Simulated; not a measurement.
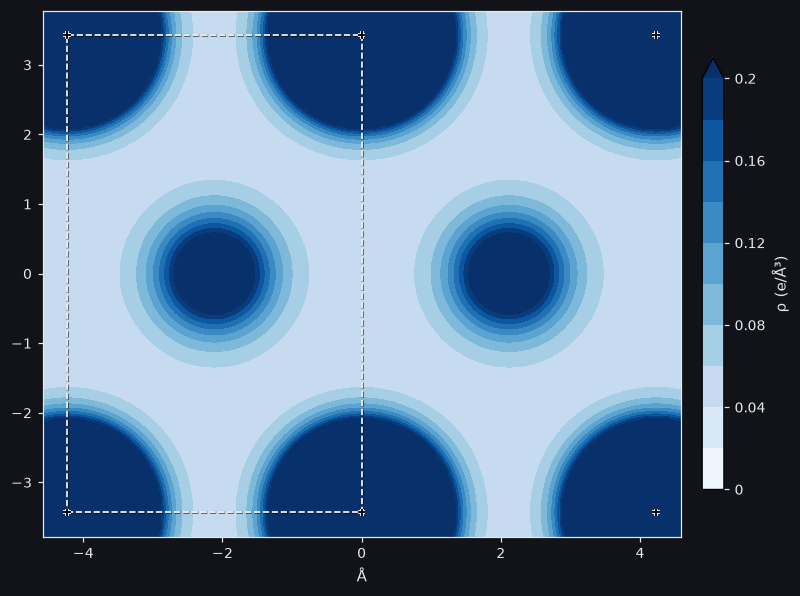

The valence charge density (pseudo) on a plane through atoms (crosses mark nuclei in the plane).

All numbers below come from an electronic-structure code, DFT, LDA (PW92), plane waves (420 eV) with PAW, scalar-relativistic.

Candidates:
A. Sr, a = 6.58 Å, b = 6.58 Å, c = 3.91 Å, α = 90.00°, β = 90.00°, γ = 120.00°. Space group P6/mmm; set up as Sr, omega (AlB2-type); a generated structure, not necessarily the stable one.
B. Ba, a = 4.23 Å, b = 4.23 Å, c = 6.86 Å, α = 90.00°, β = 90.00°, γ = 120.00°. Space group P6₃/mmc; set up as Ba, hcp; a generated structure, not necessarily the stable one.
C. Ru, a = 3.70 Å, b = 3.70 Å, c = 3.70 Å, α = 90.00°, β = 90.00°, γ = 90.00°. Space group Fm-3m; set up as Ru, fcc; a generated structure, not necessarily the stable one; changed on purpose from its base cell (volume × 0.96); computed pressure about 16 GPa in this cell; computed without spin polarisation.

Question: Which system is this?

Answer: Candidate B: Ba on the (100) plane of the conventional cell, which holds Ba. Ba–Ba (4.23 Å): the density is about 0.05 e/Å³ at the midpoint.

Timing: 3 timed runs behind this took 1.1 to 5.9 s of wall time each, on 2 threads of Arm Neoverse V2. The hosts were shared with other jobs. The program was a development build.
